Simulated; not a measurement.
Input

```
crystal:
  lattice:
    - [0.0, 5.43, 5.43]
    - [5.43, 0.0, 5.43]
    - [5.43, 5.43, 0.0]
  atoms:
    - { symbol: Si, position: [0.0, 0.0, 0.0] }
    - { symbol: Si, position: [0.125, 0.125, 0.125] }
    - { symbol: Si, position: [0.0, 0.0, 0.5] }
    - { symbol: Si, position: [0.125, 0.125, 0.625] }
    - { symbol: Si, position: [0.0, 0.5, 0.0] }
    - { symbol: Si, position: [0.125, 0.625, 0.125] }
    - { symbol: Si, position: [0.0, 0.5, 0.5] }
    - { symbol: Si, position: [0.125, 0.625, 0.625] }
    - { symbol: Si, position: [0.5, 0.0, 0.0] }
    - { symbol: Si, position: [0.625, 0.125, 0.125] }
    - { symbol: Si, position: [0.5, 0.0, 0.5] }
    - { symbol: Si, position: [0.625, 0.125, 0.625] }
    - { symbol: Si, position: [0.5, 0.5, 0.0] }
    - { symbol: Si, position: [0.625, 0.625, 0.125] }
    - { symbol: Si, position: [0.5, 0.5, 0.5] }
    - { symbol: Si, position: [0.625, 0.625, 0.625] }
    - { symbol: Ti, position: [0.8697891, 0.8666466, 0.3902449] }
basis:
  ecutwfc: 420.0
kpoints:
  mp_grid: { grid: [2, 2, 2] }
hamiltonian:
  xc: pbe
  dispersion: d3bj
  pseudopotentials: { kind: paw, paw: { folder: soft_1 } }
scf:
  occupations: { method: gaussian, width: 0.05 }
  lower_state_search: "off"
relax:
  f_tol: 0.03
  max_steps: 60
  adjacent_minimum: "off"
output:
  write_density: true
  write_potential: true
  elf: true
  volumetric_format: npy
```

Command:

```sh
dft run input.yaml --threads 1 --pin off --max-ram 3072MiB --backend cpu --events-out ev --progress --plain --runs-dir out
```

The fields are those of the run's last geometry, not of the input's.

Computed without spin polarisation; PAW files of the earlier set (soft_1).

These are results of DFT PBE-D3(BJ), scalar-relativistic, plane waves, PAW, not measurements.

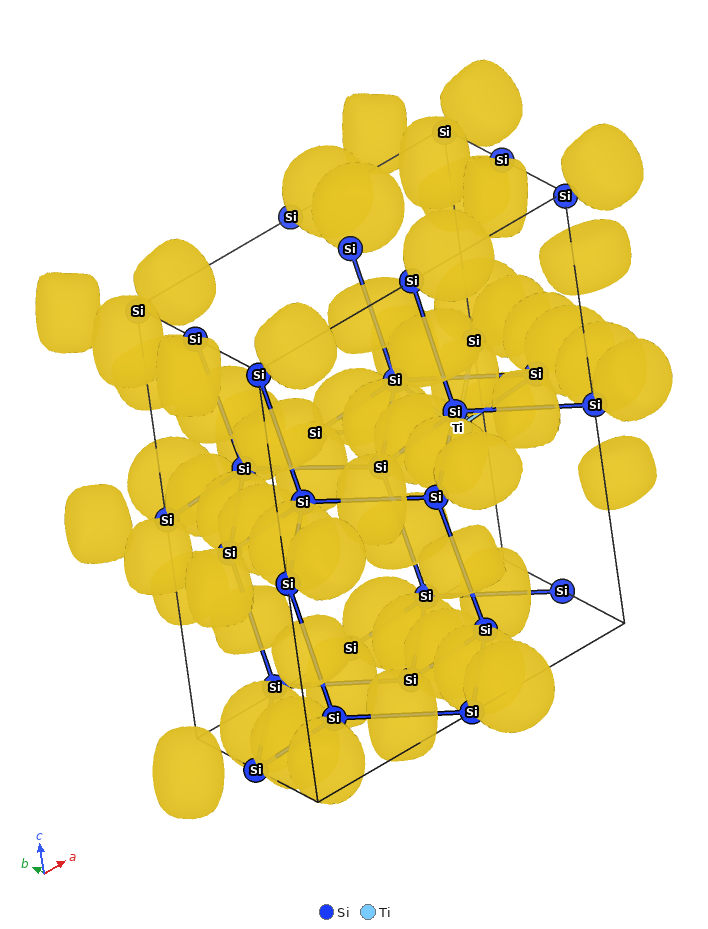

TiSi$_{16}$ (cell with a defect). Isosurface of the ELF at 0.75 (yellow), seen slightly off an axis. Only the valence region is drawn (cores and ρ < 0.01 e/Å³ removed). Sticks mark near contacts.

Core electrons are frozen (PAW), and the valence fields are smoothed inside the atomic spheres.

> What do the ELF domains correspond to?

At this value the surface marks out 32 regions between bonded Si–Si atoms, counted in one cell of 17 atoms. Any copies at cell faces, edges or corners count once.

Values along some short contacts:
Si–Si (2.27 Å): the ELF peaks at about 0.95 between the atoms. Ti–Si (2.43 Å): the ELF peaks at about 0.60 in the valence shell of Si, 0.9 Å from its nucleus, and is about 0.35 at the midpoint.

> Does the calculation make it a metal, or give it a gap?

It is metallic or semimetallic at this level of theory: no gap opens.

Timing: the PBE-D3(BJ) relaxation behind this (17 atoms in its input) took 36 s on one thread of Arm Neoverse V1, with a peak memory of 0.56 GiB. The host was shared with other jobs. The program was a development build.
